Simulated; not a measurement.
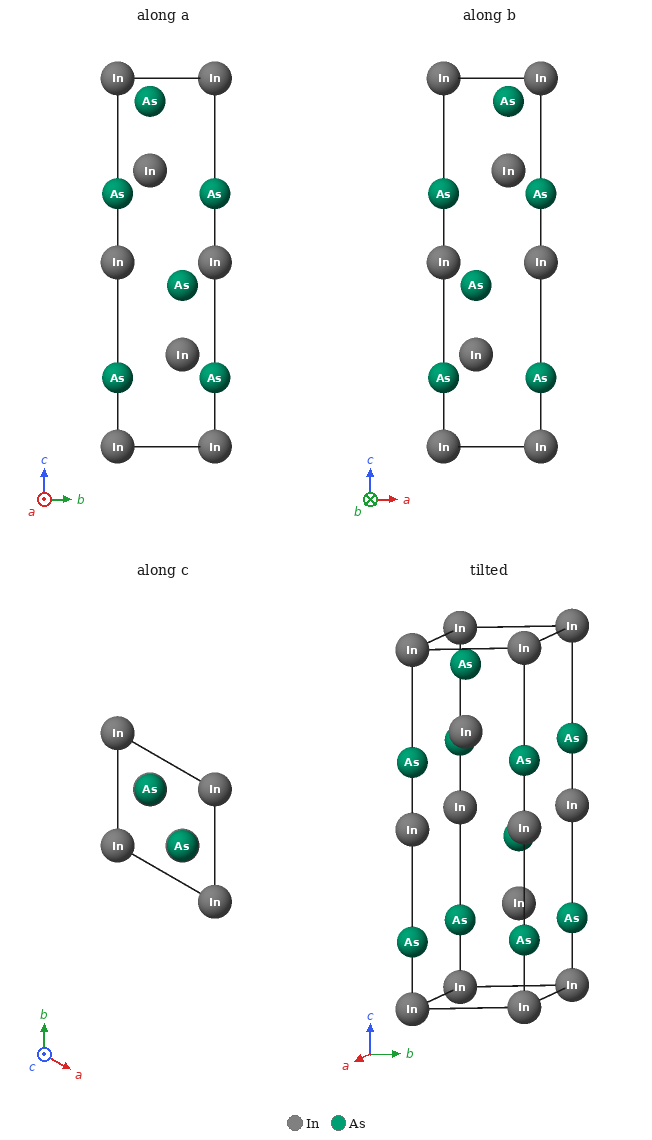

This spheres-only model is shown along the a axis, along the b axis, along the c axis and slightly off an axis. One conventional unit cell is framed, with atoms on its boundary repeated.

Lattice parameters: a = 4.3697 Å, b = 4.3697 Å, c = 14.3150 Å, α = 90.000°, β = 90.000°, γ = 120.000°.

### Set out the cell and atoms as a CIF in P1 with every atom of the cell, with free fractional coordinates to two decimals.

```cif
data_structure
_symmetry_space_group_name_H-M 'P 1'
_symmetry_Int_Tables_number 1
_cell_length_a 4.3697
_cell_length_b 4.3697
_cell_length_c 14.3150
_cell_angle_alpha 90.000
_cell_angle_beta 90.000
_cell_angle_gamma 120.000
_cell_volume 236.71
loop_
_atom_site_label
_atom_site_type_symbol
_atom_site_fract_x
_atom_site_fract_y
_atom_site_fract_z
_atom_site_occupancy
In1 In 0.6667 0.3333 0.75 1
As1 As 0.6667 0.3333 0.94 1
In2 In 0.00 0.00 0.00 1
As2 As 0.00 0.00 0.19 1
In3 In 0.3333 0.6667 0.25 1
As3 As 0.3333 0.6667 0.44 1
In4 In 0.00 0.00 0.50 1
As4 As 0.00 0.00 0.69 1
```

The model was built from a structure type filled with these elements by a generator (whether the compound takes this form wasn't checked). A relaxation with DFT PBE, scalar-relativistic, plane waves, PAW gave the geometry drawn.

Run time: a run of the PBE cell relaxation behind this (8 atoms in its input) took 7.9 min (wall time) on one thread of Arm Neoverse N1, with a peak memory of 0.76 GiB. Launch command: `dft run input.yaml --threads 1 --pin off --max-ram 2560MiB --backend cpu --events-out ev --progress --plain --runs-dir out`. The host was shared with other jobs. The program was a development build.
